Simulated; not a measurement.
System: InGaTe2.

```yaml
crystal:
  lattice:
    - [4.20688, 0.00000, 0.00000]
    - [0.00000, 4.20688, 0.00000]
    - [0.00000, 0.00000, 5.90673]
  atoms:
    - { symbol: In, position: [0.00000, 0.00000, 0.00000] }
    - { symbol: Ga, position: [0.50000, 0.50000, 0.50000] }
    - { symbol: Te, position: [0.50000, 0.50000, 0.00000] }
    - { symbol: Te, position: [0.00000, 0.00000, 0.50000] }
```

Space group P4/mmm; a structure generated by program, which may or may not match a known phase; changed on purpose from its base cell (volume × 0.91, shape and atoms relaxed); computed pressure about 5 GPa in this cell.

Method: DFT PBE, scalar-relativistic, plane waves, PAW.

Predict the valence pseudo-density and electron localisation function between the atoms.

Answer. In–Te (2.95 Å): the density is about 0.28 e/Å³ at the midpoint; the ELF peaks at about 0.65 in the valence shell of Te, 1.3 Å from its nucleus, and drops to about 0.20 between the two atoms.
Ga–Te (2.95 Å): the density is about 0.27 e/Å³ at the midpoint, with its minimum of 0.23 e/Å³ about 1.2 Å from Ga; the ELF peaks at about 0.70 in the valence shell of Te, 1.3 Å from its nucleus, and drops to about 0.30 between the two atoms.

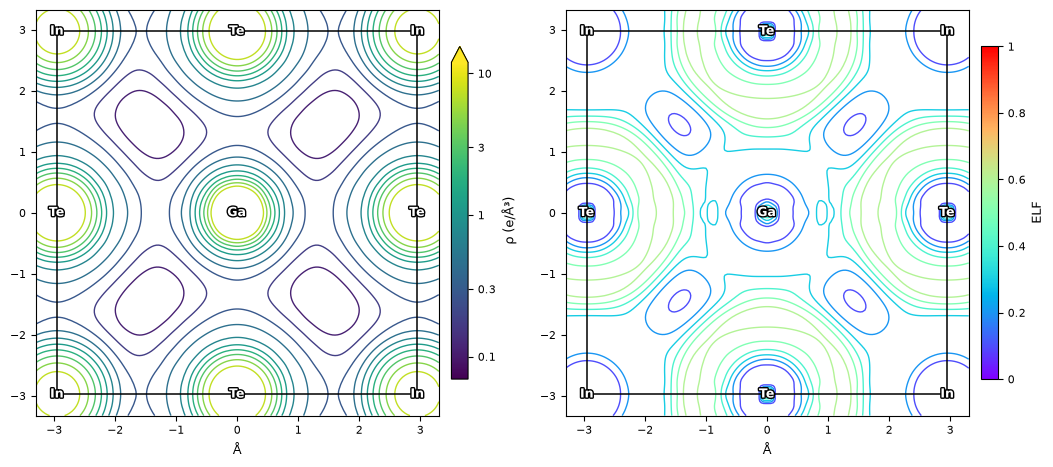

Computed valence pseudo-density and electron localisation function on the (110) plane of the conventional cell, in this order. 

The PBE fixed-volume relaxation behind this (4 atoms in its input) took 37 s on one thread of Intel Xeon Gold 6455B (Sapphire Rapids), with a peak memory of 0.63 GiB. The command was `dft run input.yaml --threads 1 --pin off --max-ram 3072MiB --backend cpu --events-out ev --progress --plain --runs-dir out`. The host was shared, and the program was a development build.
